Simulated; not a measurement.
## Density-of-states calculation, with input and output: TiC

System: TiC (disordered cell, 14 atoms in the cell).
Method: DFT PBE, scalar-relativistic, plane waves, PAW, no spin polarisation.

It belongs to a series of runs on one base structure; here: atoms packed at random at 1.00 times the crystal's volume, relaxed.

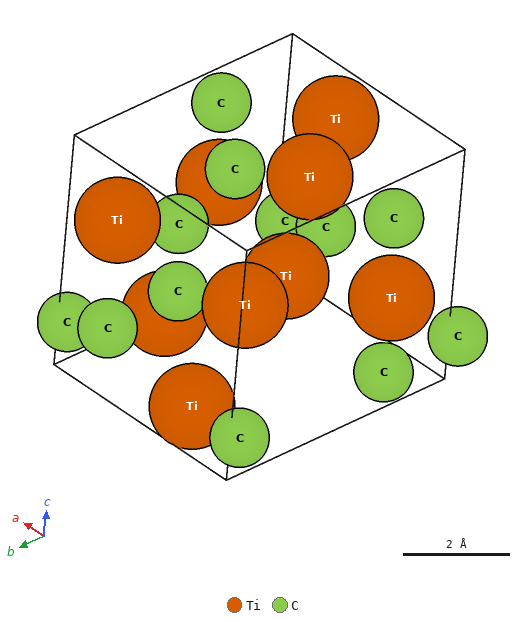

**Figure 1.** The input geometry (spheres-only view of the cell of the calculation, seen at an oblique angle).

**Key numbers**

```json
{"quantity": "outcome", "value": "converged"}
{"quantity": "electrons treated", "value": "112"}
{"quantity": "free energy", "value": "−19254.6489 eV"}
{"quantity": "Fermi energy", "value": "14.177 eV"}
{"quantity": "gap on the k-point mesh", "value": "none (metallic)"}
{"quantity": "pressure", "value": "−0.01 GPa"}
{"quantity": "largest force (length of the vector)", "value": "0.068 eV/Å"}
{"quantity": "hardware", "value": "2 threads of Intel Xeon (Granite Rapids), 192 GiB of memory available, shared host"}
{"quantity": "wall time", "value": "37 s (CPU time 73 s)"}
{"quantity": "peak memory", "value": "0.98 GiB"}
```

**Input**
```yaml
crystal:
  lattice:
    - [5.267571, -0.016173, -0.319575]
    - [-0.043548, 5.340065, -0.086544]
    - [-0.293528, -0.076159, 5.488709]
  atoms:
    - { symbol: Ti, position: [0.521229097, 0.346337889, 0.3379734251] }
    - { symbol: Ti, position: [0.7638469508, 0.9638743019, 0.731982163] }
    - { symbol: Ti, position: [0.2374734108, 0.7773547267, 0.5443752038] }
    - { symbol: Ti, position: [0.4060598462, 0.374873293, 0.841409661] }
    - { symbol: Ti, position: [0.0406881164, 0.2524258978, 0.4432521752] }
    - { symbol: Ti, position: [0.3635208498, 0.8777978227, 0.0847863552] }
    - { symbol: Ti, position: [0.9067704773, 0.5743474544, 0.0816739557] }
    - { symbol: C, position: [0.7772490634, 0.4120843461, 0.7046362215] }
    - { symbol: C, position: [0.8435264672, 0.5997250024, 0.5150873681] }
    - { symbol: C, position: [0.7380540743, 0.9879112884, 0.2849165686] }
    - { symbol: C, position: [0.1036688538, 0.2044345032, 0.0672664682] }
    - { symbol: C, position: [0.6304394967, 0.760942767, 0.3997580148] }
    - { symbol: C, position: [0.0188585951, 0.294179642, 0.8199662102] }
    - { symbol: C, position: [0.9911837508, 0.9626062124, 0.173196416] }
basis:
  ecutwfc: 420
kpoints:
  mp_grid: { grid: [6, 6, 6] }
hamiltonian:
  xc: pbe
scf:
  occupations: { method: gaussian, width: 0.1 }
  n_extra_bands: 8
output:
  forces: true
  stress: true
  eigenvalues: true
  populations: true
  dos:
    method: { smearing: { sigma: 0.1, scheme: gaussian } }
    projected: true
    de: 0.02
```

Command:
```bash
dft run input.yaml --threads 2 --pin off --max-ram 4096MiB --backend cpu --events-out ev --progress --plain --runs-dir out
```

**The program's output**
```
scf.n_extra_bands = 8 over 56 filled bands (N_el = 112.0): the run solves 64 bands
Engine: dft, x86_64-unknown-linux-gnu
Pseudopotentials: kind: paw
Pseudopotential: Ti, paw, valence charge 12, recommended cutoff 420 eV (normal), Ti.paw
Pseudopotential: C, paw, valence charge 4, recommended cutoff 420 eV (normal), C.paw
Functional definition: PBE
  parameter kappa = 0.804
  parameter beta = 0.06672455060314922
  exchange = pbe_x(kappa = kappa, mu = beta*pi^2/3)
  correlation = pbe_c(beta = beta)
Crystal: 14 atoms, lattice volume = 153.852 Å³
Basis set: ecut = 420 eV, 2993 PW (Γ), exchange–correlation on 72×72×80 points (8 copies of the dense FFT grid, shifted against one another)
Bands: 64, of which v1, the nominal top of the filled ones, is band 56 counted from 1 (55 counted from 0)
Symmetry: 1 space group operations
Space group: P1 (ITA 1), of the structure as read, at distance tolerance 5.4e-5 Å
k-points: 112 of 216 (time reversal used)
Non-local potential: Ti, projectors of the file, l = 0: 3, l = 1: 2, l = 2: 3, l = 3: 1
Non-local potential: C, projectors of the file, l = 0: 2, l = 1: 2, l = 2: 1
PAW form: soft (Blöchl's): semilocal exchange-correlation on the pseudo side does not see the compensation charge
PAW one-centre angular grid: Ti, 590 points (default); XC on 64 Gauss nodes
PAW one-centre angular grid: C, 110 points (default); XC on 64 Gauss nodes
Initial density: superposition of atomic densities (neutral atoms: chi_scale 0, normalization atom), corrected by the library's trained network
Initial wavefunctions: pseudopotential atomic-orbital guess
Functional: x = pbe(κ = 0.804, μ = 0.2195149727645171), c = pbe(β = 0.06672455060314922)
SCF iter   1: F=—  HF=-19254.679885 eV  |F-HF|=—  |Δ(HF+E_count)|=         —  Δρ=1.15e-2  dr2=2.87e-1  ethr=1.77e-3  ⟨swp⟩=5.6  Hψ=28810  notcnv=0
preconditioner: auto → Kerker (q_TF=auto, 2.588 Å⁻¹)  [metal: Δε(μ)=0.005 eV  Ē_g=6.408 eV  σ=0.100 eV  W_gap=0.03  n_scr=38 (ndim 8)  ℏωp=22.4 eV  f_vac=0.000  D(μ)=8.82/eV (n_scr^D=82)]
SCF iter   2: F=—  HF=-19254.656548 eV  |F-HF|=—  |Δ(HF+E_count)|=   2.33e-2  Δρ=5.54e-3  dr2=5.29e-2  ethr=2.56e-4  ⟨swp⟩=1.2  Hψ=8420  notcnv=0  defer=36
SCF iter   3: F=—  HF=-19254.649744 eV  |F-HF|=—  |Δ(HF+E_count)|=   6.80e-3  Δρ=1.55e-3  dr2=5.28e-3  ethr=4.72e-5  ⟨swp⟩=2.0  Hψ=8339  notcnv=0  defer=36
SCF iter   4: F=—  HF=-19254.649073 eV  |F-HF|=—  |Δ(HF+E_count)|=   6.71e-4  Δρ=5.05e-4  dr2=4.73e-4  ethr=4.71e-6  ⟨swp⟩=2.0  Hψ=9392  notcnv=0  defer=36
SCF iter   5: F=—  HF=-19254.648997 eV  |F-HF|=—  |Δ(HF+E_count)|=   7.65e-5  Δρ=1.50e-4  dr2=3.89e-5  ethr=4.23e-7  ⟨swp⟩=2.0  Hψ=9660  notcnv=0  defer=36
SCF iter   6: F=—  HF=-19254.648884 eV  |F-HF|=—  |Δ(HF+E_count)|=   1.13e-4  Δρ=4.36e-5  dr2=3.45e-6  ethr=3.47e-8  ⟨swp⟩=2.0  Hψ=9413  notcnv=0  defer=136
SCF iter   7: F=—  HF=-19254.648883 eV  |F-HF|=—  |Δ(HF+E_count)|=   7.16e-8  Δρ=1.35e-5  dr2=3.82e-7  ethr=3.08e-9  ⟨swp⟩=2.1  Hψ=9886  notcnv=0  defer=137
SCF iter   8: F=-19254.648883 eV  HF=-19254.648883 eV  |F-HF|=3.79e-8  |Δ(HF+E_count)|=   1.82e-8  Δρ=4.80e-6  dr2=5.28e-8  ethr=8.93e-11  ⟨swp⟩=11.3  Hψ=26963  notcnv=0
SCF 1 converged in 8 iterations: F = -19254.648883 eV  dr2 = 5.28e-8
  greatest PAW one-centre occupation: 0.999 electrons in one spin orbital (limit 2), on the Ti atom at site 3 (counted from 0), in its partial waves of l = 0
SCF converged after 8 iterations
Free energy (F): -19254.648883 eV
Harris-Foulkes:  -19254.648883 eV  (|F-HF|=3.79e-8)
Internal energy: -19254.604297 eV  (E = F + TS)
E sigma→0 (E₀):  -19254.626590 eV
Entropy (-TS):   -0.044586 eV (-3.185 meV/atom)
Fermi energy:    14.176981 eV
--- Per-component energies (eV) ---
  E_band       = -906.176315
  E_kinetic    = 2549.632117
  E_local      = -6126.019184  (includes V_loc(G=0)·N_el)
  E_nonlocal   = 239.949859
  E_hartree    = 2476.434725
  E_xc         = -1026.286806
  E_vxc        = -1281.269869  (∫ρ·V_xc dr)
  E_paw        = -8026.579026  (= ΣΔE_a)
  E_vpaw       = -1241.334781  (= ΣTr[D̂ρ^β])
  E_aug_tail   = 0.000906  (compensation charges beyond the density's cutoff)
  E_ewald      = -9341.736888
  E_smearing   = -0.044586  (= −TS)
  E_closure    = -0.000000  (closes the sum)
  Σ components = -19254.648883   (vs F -19254.648883, Δ=0.00e0)
--- Forces (eV/Å), atoms counted from 1 ---
  atom   1  Ti    -0.06299531    -0.01957223    -0.01728766
  atom   2  Ti    -0.00217899    -0.04238414     0.00432403
  atom   3  Ti     0.03730619     0.05421046     0.01799154
  atom   4  Ti     0.05793822    -0.02679529     0.01054349
  atom   5  Ti    -0.00859925    -0.01687471     0.00186732
  atom   6  Ti    -0.06084871     0.00046007    -0.00396204
  atom   7  Ti     0.02154595    -0.00729809     0.03338612
  atom   8  C      0.00013678     0.03237157     0.03270549
  atom   9  C      0.04005253     0.01678413    -0.02404710
  atom  10  C      0.02488276    -0.02767427     0.02966443
  atom  11  C      0.00532142     0.01219827    -0.03563131
  atom  12  C     -0.00021640     0.03543204    -0.00012097
  atom  13  C     -0.04527306     0.00375033    -0.03016312
  atom  14  C     -0.00699376    -0.01458407    -0.01925208
  max |Σ_I F_I| component: 7.84e-5 eV/Å
--- Stress (GPa, compression-positive) ---
       -0.000698      -0.079235       0.053361
       -0.079235      -0.159959      -0.130409
        0.053361      -0.130409       0.129639
  P = ⅓ Tr σ = -0.0103 GPa (-0.103 kbar)
--- Band table (eV; the first three rows and the last of 112) ---
  k-point 0: bands = ["-42.8878", "-42.7866", "-42.6380", "-42.5945", "-42.5704", "-42.3777", "-42.2243", "-19.3322", "-19.2973", "-19.2766", "-19.2138", "-19.1690", "-19.1105", "-19.1088", "-19.0878", "-19.0177", "-18.9767", "-18.9128", "-18.8818", "-18.8316", "-18.8060", "-18.7246", "-18.6826", "-18.6354", "-18.6141", "-18.5033", "-18.4093", "-18.3782", "-3.1236", "-1.3942", "-1.0758", "2.1449", "2.4743", "5.5878", "6.2808", "7.1167", "7.7094", "8.0435", "8.1399", "8.3595", "8.7750", "9.5267", "10.0360", "10.6304", "10.8766", "11.4829", "11.9494", "12.1316", "12.5318", "12.6680", "12.8498", "13.3865", "13.4483", "13.5266", "13.9695", "14.1301", "14.1993", "14.4229", "14.5053", "14.8663", "15.0229", "15.3628", "15.6544", "15.7780"]
  k-point 1: bands = ["-42.8876", "-42.7868", "-42.6354", "-42.5943", "-42.5724", "-42.3789", "-42.2241", "-19.3343", "-19.3024", "-19.2771", "-19.2149", "-19.1475", "-19.1243", "-19.1025", "-19.0689", "-19.0122", "-18.9722", "-18.9123", "-18.8819", "-18.8311", "-18.7996", "-18.7265", "-18.6956", "-18.6430", "-18.6155", "-18.5228", "-18.4136", "-18.3746", "-3.0421", "-1.6674", "-0.7851", "1.6034", "2.9883", "5.3682", "6.4393", "7.1417", "7.4799", "7.8040", "8.1558", "8.5760", "8.9514", "9.6027", "9.9077", "10.5886", "11.0795", "11.5159", "12.0174", "12.1098", "12.4927", "12.6543", "12.8653", "13.3040", "13.5012", "13.6016", "13.8656", "14.0792", "14.3135", "14.4724", "14.6390", "14.7674", "15.1125", "15.3904", "15.5112", "15.6369"]
  k-point 2: bands = ["-42.8872", "-42.7870", "-42.6293", "-42.5950", "-42.5762", "-42.3812", "-42.2236", "-19.3399", "-19.3085", "-19.2794", "-19.2093", "-19.1444", "-19.1010", "-19.0866", "-19.0600", "-19.0019", "-18.9634", "-18.9036", "-18.8587", "-18.8321", "-18.7903", "-18.7400", "-18.7188", "-18.6725", "-18.6161", "-18.5617", "-18.4202", "-18.3689", "-2.8161", "-2.0514", "-0.3473", "0.9610", "3.5570", "4.9665", "6.6366", "7.0704", "7.3866", "7.5495", "8.0011", "8.8712", "9.1726", "9.5483", "10.0588", "10.4634", "11.2491", "11.7090", "12.0127", "12.1741", "12.3756", "12.6479", "12.9250", "13.2448", "13.4522", "13.6664", "13.8052", "14.0437", "14.3355", "14.5361", "14.6891", "14.9178", "15.2431", "15.3223", "15.4863", "15.5735"]
  k-point 111: bands = ["-42.8860", "-42.7855", "-42.6203", "-42.5984", "-42.5773", "-42.3838", "-42.2290", "-19.3649", "-19.3070", "-19.2558", "-19.1773", "-19.1021", "-19.0809", "-19.0650", "-19.0331", "-19.0012", "-18.9519", "-18.9105", "-18.8440", "-18.8118", "-18.7768", "-18.7719", "-18.7273", "-18.6776", "-18.6616", "-18.6018", "-18.4507", "-18.4182", "-2.4607", "-1.6161", "-1.3075", "2.0683", "2.1300", "5.4941", "5.9431", "6.8650", "7.0100", "7.9186", "8.2084", "8.4545", "8.8838", "10.0122", "10.7068", "10.9721", "11.3651", "11.7125", "12.1968", "12.2755", "12.3837", "12.6774", "12.8532", "13.0452", "13.3261", "13.5478", "13.8416", "14.0562", "14.2402", "14.4375", "14.5146", "14.9989", "15.1954", "15.4413", "15.6232", "15.8822"]
--- Löwdin populations: 14 sites ---
  site symbol       q [e]
     0     Ti     11.4926
     1     Ti     11.3778
     2     Ti     11.4634
     3     Ti     11.5490
     4     Ti     11.5036
     5     Ti     11.5329
     6     Ti     11.3901
     7      C      4.4283
     8      C      4.4198
     9      C      4.3927
    10      C      4.4260
    11      C      4.4408
    12      C      4.4021
    13      C      4.4571
  spilling = 0.006464 (of n_electrons = 112.000000)
```

**File populations.tsv**
```
# site	symbol	l	j	q
# orbitals = lowdin
# n_electrons = 112.000000
# spilling = 0.006464
0	Ti	0_3S	-	1.909765
0	Ti	0_4S	-	0.633054
0	Ti	1_3P	-	5.986039
0	Ti	2_3D	-	2.963711
1	Ti	0_3S	-	1.922209
1	Ti	0_4S	-	0.582538
1	Ti	1_3P	-	5.986840
1	Ti	2_3D	-	2.886171
2	Ti	0_3S	-	1.920341
2	Ti	0_4S	-	0.697176
2	Ti	1_3P	-	5.987788
2	Ti	2_3D	-	2.858125
3	Ti	0_3S	-	1.907324
3	Ti	0_4S	-	0.730218
3	Ti	1_3P	-	5.985430
3	Ti	2_3D	-	2.926011
4	Ti	0_3S	-	1.884261
4	Ti	0_4S	-	0.603277
4	Ti	1_3P	-	5.983095
4	Ti	2_3D	-	3.032933
5	Ti	0_3S	-	1.912841
5	Ti	0_4S	-	0.694378
5	Ti	1_3P	-	5.985521
5	Ti	2_3D	-	2.940190
6	Ti	0_3S	-	1.910102
6	Ti	0_4S	-	0.572403
6	Ti	1_3P	-	5.985900
6	Ti	2_3D	-	2.921681
7	C	0_2S	-	1.124114
7	C	1_2P	-	3.304197
8	C	0_2S	-	1.136027
8	C	1_2P	-	3.283804
9	C	0_2S	-	1.125690
9	C	1_2P	-	3.267036
10	C	0_2S	-	1.083561
10	C	1_2P	-	3.342404
11	C	0_2S	-	1.111739
11	C	1_2P	-	3.329059
12	C	0_2S	-	1.065803
12	C	1_2P	-	3.336247
13	C	0_2S	-	1.130639
13	C	1_2P	-	3.326419
```

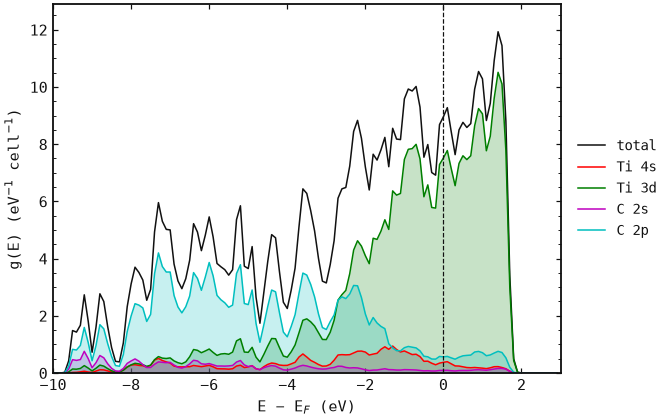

**Figure 2.** Density of states (projected on Löwdin-orthogonalised atomic shells), with energies from the Fermi level. There are states at the Fermi level: a metal at this level of theory.
